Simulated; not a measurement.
SrLi2Nb2O7 (space group I4/mmm, No. 139): coordinates from a relaxation with the program, DFT, PAW plane waves, r2scan; the starting structure was generated, so it need not be a known form of this composition.

```xyz
24
Lattice="3.9586 0.0000 0.0000 0.0000 3.9586 0.0000 0.0000 0.0000 18.0158" Properties=species:S:1:pos:R:3 pbc="T T T"
Nb    1.9793    1.9793   15.9203
Nb    0.0000    0.0000   11.1034
O     1.9793    1.9793   14.0542
O     0.0000    0.0000   12.9695
O     1.9793    0.0000   10.9133
O     0.0000    1.9793   10.9133
O     0.0000    1.9793   16.1104
O     1.9793    0.0000   16.1104
Sr    0.0000    0.0000    0.0000
O     1.9793    1.9793    0.0000
Li    1.9793    0.0000   13.5118
Li    0.0000    1.9793   13.5118
Nb    0.0000    0.0000    6.9124
Nb    1.9793    1.9793    2.0955
O     0.0000    0.0000    5.0463
O     1.9793    1.9793    3.9616
O     0.0000    1.9793    1.9054
O     1.9793    0.0000    1.9054
O     1.9793    0.0000    7.1025
O     0.0000    1.9793    7.1025
Sr    1.9793    1.9793    9.0079
O     0.0000    0.0000    9.0079
Li    0.0000    1.9793    4.5039
Li    1.9793    0.0000    4.5039
```

Bonds are taken as Nb–O below 2.4 Å; Li and Sr are left out of the net, as the electropositive filling of the structure; no other contact counts. Atoms with one bond or none are removed and atoms with two bonds are replaced by edges, until no such atom is left.

What net does this leave?

The result is a uninodal 5-connected, two-periodic (layers) net: Nb is a 5-connected node. O(2b) and O(8g) become part of the edges. O(4e) drops out. The layers lie parallel to (001).

| node | links | point symbol | coordination sequence |
| --- | --- | --- | --- |
| Nb | 5 | 4⁸·6² | 5 12 20 28 36 44 |

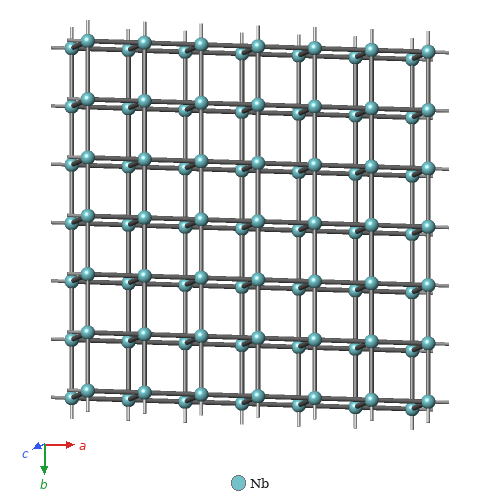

Nodes are coloured by element. One layer is drawn. Short stubs are edges that leave the cut-out.

The run behind this (12 atoms in its input) took 57 s of wall time on 2 threads of Intel Xeon Platinum 8375C (Ice Lake). Command: `dft run input.yaml --threads 2 --pin off --max-ram 3584MiB --backend cpu --events-out ev --progress --plain --runs-dir out`. The host was shared, and the program was a development build.
